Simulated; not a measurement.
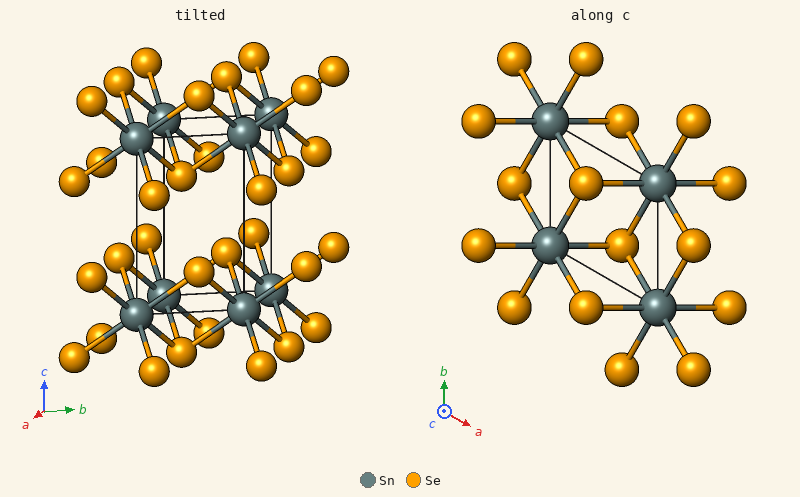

The structure above is drawn in ball-and-stick style and viewed slightly off an axis and along the c axis. The conventional unit cell is drawn as a box. A few atoms beyond the faces are included.

Lattice: a = 3.82 Å, b = 3.82 Å, c = 6.12 Å, α = 90.00°, β = 90.00°, γ = 120.00°.

The composition is SnSe$_{2}$.

### Determine the space group.

P-3m1 (No. 164), with Sn on 1a and Se on 2d.

### What is the name of this structure type?

Cadmium iodide (CdI₂, 1T) type.

### What does the coordination shell of Se look like?

Three Sn in a trigonal pyramidal arrangement at about 2.7 Å.

### To which atoms is each Sn bonded?

Six Se in an octahedral arrangement at about 2.7 Å.

### Is the bonded network molecular, chain-like, layered or three-dimensional?

The contacts within bonding distance build SnSe2 layers parallel to (001).

Starting structure: a structure type known for this compound. Earlier steps of the study may have refined or changed the cell and positions. It was set up as input for a calculation with the program.

Time and hardware: the PBEsol single point with spin-orbit coupling behind this (3 atoms in its input) was stopped at its time limit after 26 min of wall time on 4 threads of AMD EPYC (Zen 3), with a peak memory of 3.9 GiB. The host was shared, and the program was a development build.
